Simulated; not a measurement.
The compound is ZnBr₂ (space group R-3m, No. 166), taken as the input geometry of an electronic-structure calculation (not necessarily at equilibrium); the starting structure was generated, so it need not be a known form of this composition.

```cif
data_structure
_symmetry_space_group_name_H-M 'P 1'
_symmetry_Int_Tables_number 1
_cell_length_a 3.7299
_cell_length_b 3.7299
_cell_length_c 18.6449
_cell_angle_alpha 90.000
_cell_angle_beta 90.000
_cell_angle_gamma 120.000
_cell_volume 224.64
loop_
_atom_site_label
_atom_site_type_symbol
_atom_site_fract_x
_atom_site_fract_y
_atom_site_fract_z
_atom_site_occupancy
Zn1 Zn 0.00000 0.00000 0.00000 1
Br1 Br 0.33333 0.66667 0.92091 1
Br2 Br 0.00000 0.00000 0.74576 1
Zn2 Zn 0.66667 0.33333 0.33333 1
Br3 Br 0.00000 0.00000 0.25424 1
Br4 Br 0.66667 0.33333 0.07909 1
Zn3 Zn 0.33333 0.66667 0.66667 1
Br5 Br 0.66667 0.33333 0.58758 1
Br6 Br 0.33333 0.66667 0.41242 1
```

Describe how the polyhedra about Zn are linked (bonds: Br–Zn below 2.9 Å).

Zn: ZnBr6 octahedron, sharing edges with six neighbours.

They form layers of edge-sharing octahedra parallel to (001).

Centre to centre across a shared edge: 3.73 Å.

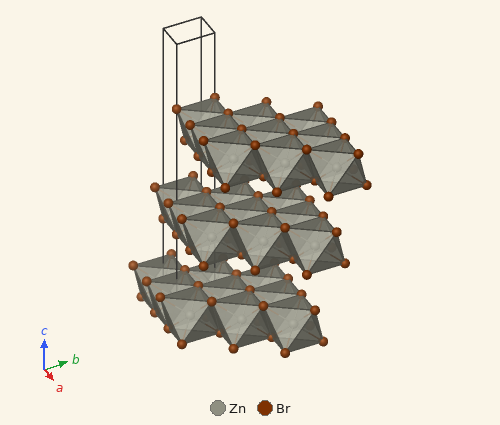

Polyhedra are drawn about Zn (bonds: Br–Zn below 2.9 Å); other atoms are plain spheres.

Time and hardware: the PBE single point behind this (3 atoms in its input) took 1.8 s of wall time on 4 threads (processor not recorded). Command: `dft run input.yaml --threads 4 --pin off --max-ram 3686MiB --backend cpu --events-out ev --progress --plain --runs-dir out`. The program was a development build.
